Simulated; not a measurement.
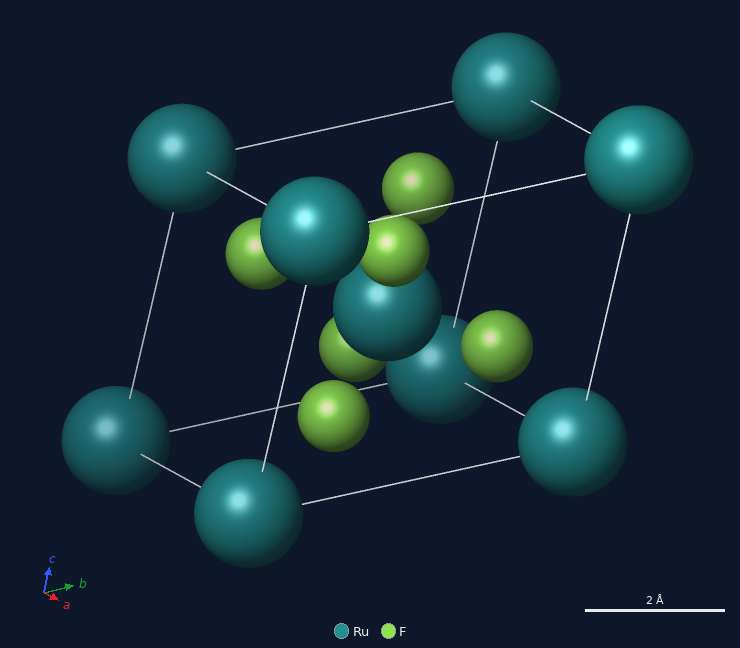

The figure gives a spheres-only picture of the atoms, viewed slightly off an axis. Thin lines show the cell (the run's own, in a reduced setting), with boundary atoms drawn in all their periodic places.

```xyz
8
Lattice="-2.2280 1.5833 4.0195 -2.2136 4.3402 0.0005 -5.3123 -0.0327 -0.0033" Properties=species:S:1:pos:R:3 pbc="T T T"
Ru   -2.2542    4.2827    0.0189
Ru   -4.8998    3.0404    2.1151
F    -3.2035    2.8672    0.9907
F    -4.6024    4.7079    2.2586
F    -3.9738    2.4465    3.6553
F    -6.6124    2.8171    2.9768
F    -5.1066    1.1469    1.6118
F    -5.7103    3.3100    0.3170
```

Results below were computed with an electronic-structure code, DFT, PAW plane waves, r2SCAN; the settings were a 500 eV plane-wave basis, k-points about 0.35 Å⁻¹ apart, Fermi-Dirac smearing of 0.1 eV, no spin polarisation. The pressure of the cell is 12 GPa.

> How charged are the atoms, by the Bader scheme?

Ru +1.70 to +1.95 e; F -0.63 to -0.56 e.

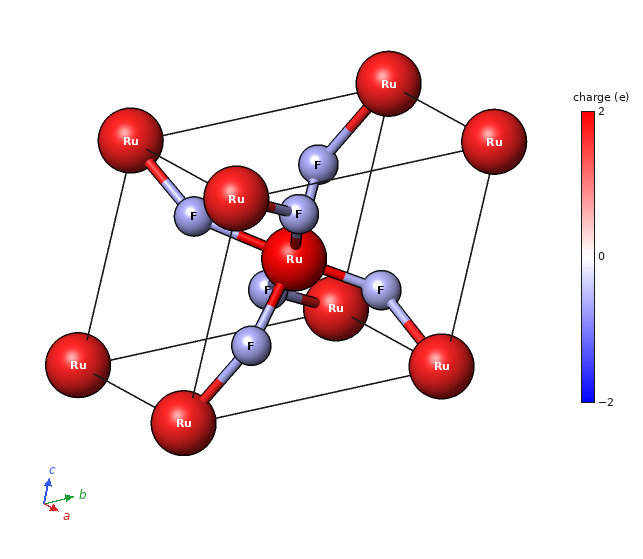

The atoms coloured by those charges.

The structure is a known structure type with the cell strained and the atoms shaken on purpose; no relaxation was done. It was run through an electronic-structure code as a DFT input.

At this level of theory the cell isn't at rest (compressed, at 12 GPa and force components up to 8.5 eV/Å), so its distances can differ from those at equilibrium, the more so the softer the solid.

The run behind this (8 atoms in its input) took 2 min (wall time) on 2 threads of Arm Neoverse N1. Command: `dft run input.yaml --threads 2 --pin off --max-ram 2560MiB --backend cpu --events-out ev --progress --plain --runs-dir out`. The host was shared with other jobs. The program was a development build.
